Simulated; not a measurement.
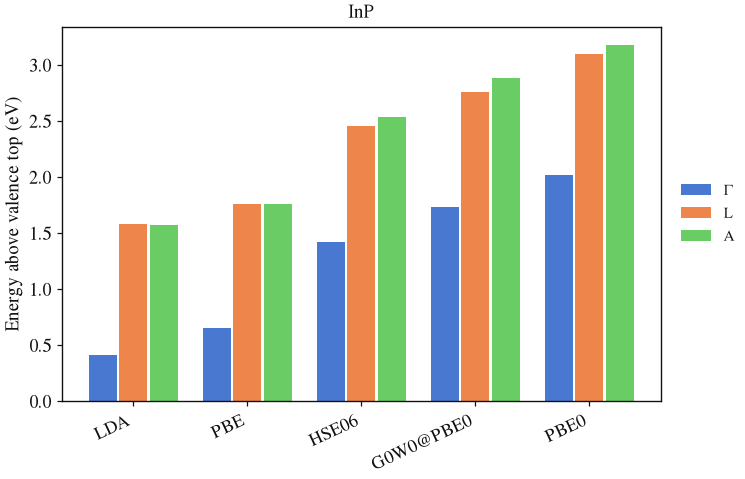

Lowest conduction level at each named k point, counted from the valence-band top at Γ, by several methods on one cell of wurtzite InP, space group P6_3mc, 4 atoms in the cell, relaxed with r2SCAN; a = 4.170 Å, c = 6.845 Å (hexagonal axes). All runs are without spin-orbit coupling and carry no moments.

```
   method  program  Γ (eV)  L (eV)  A (eV)
      LDA  unnamed    0.41    1.58    1.57
      PBE  unnamed    0.65    1.76    1.76
    HSE06  unnamed    1.42    2.45    2.53
G0W0@PBE0  unnamed    1.73    2.76    2.88
     PBE0  unnamed    2.02    3.10    3.18
```

Estimate the G0W0@HSE06 values. It was run as: HSE06, built-in PAW set, 6×6×2 k mesh, 420 eV cutoff, fixed occupations, G0W0 with empty bands 565, screening cutoff 180 eV and frequency treatment contour deformation.

Answer. It starts from HSE06, whose row gives 1.42 eV at Γ. G0W0@HSE06 gives 1.56 eV at Γ, 2.58 eV at L and 2.69 eV at A, which is +0.14 eV from HSE06 at Γ.

How do the methods rank at Γ?

Answer. From low to high: LDA 0.41, PBE 0.65, HSE06 1.42, G0W0@HSE06 1.56, G0W0@PBE0 1.73, PBE0 2.02 eV. Too close to rank are HSE06 against G0W0@HSE06 (different meshes).

Do the methods agree on which of these conduction levels is lowest?

Answer. Yes: all put it at Γ.

Settings. LDA: built-in PAW set, 12×12×4 k mesh, 420 eV cutoff, fixed occupations. PBE: built-in PAW set, 12×12×4 k mesh, 420 eV cutoff, Fermi-Dirac smearing of 0.02 eV. HSE06: built-in PAW set, 6×6×4 k mesh, 420 eV cutoff, fixed occupations. G0W0@PBE0: PBE0, built-in PAW set, 6×6×2 k mesh, 420 eV cutoff, fixed occupations, G0W0 with empty bands 565, screening cutoff 180 eV and frequency treatment contour deformation. PBE0: built-in PAW set, 6×6×4 k mesh, 420 eV cutoff, fixed occupations.

These are six of the 9 methods that were run on this cell. Spin-orbit coupling is left out, which matters for In. The usual form of InP is zincblende. LDA, HSE06, G0W0@HSE06, G0W0@PBE0 and PBE0: the PAW data sets were made with another functional. LDA, GGA and most meta-GGA functionals understate gaps. G0W0@HSE06 and G0W0@PBE0: the k mesh is coarse, so the values aren't converged, least of all with exact exchange. G0W0@HSE06 and G0W0@PBE0: the filled d shell of In makes GW gaps converge slowly, so they lie under their value at the basis limit. The GW values are at finite bands, cutoffs and mesh, short of the basis limit.

Time and hardware: 6 timed runs behind this (inputs of 4 atoms) took 3.6 s to 2.6 min of wall time each (median 62 s), on 2 to 4 threads of various AMD EPYC and Arm Neoverse processors, plus one NVIDIA H100 GPU for 2 of the runs. Of these: PBE single point, 3.6 s on 4 threads; LDA single point, 8.2 s on 2 threads; HSE06 single point, 64 s on 4 threads; PBE0 single point, 2.6 min on 2 threads. Launch command of the longest: `dft run input.yaml --threads 2 --pin off --max-ram 2211MiB --backend cpu --events-out ev --progress --plain --runs-dir out`. The times give a sense of scale, and aren't a controlled comparison. The hosts were shared, so the times are rough. The program was a development build.
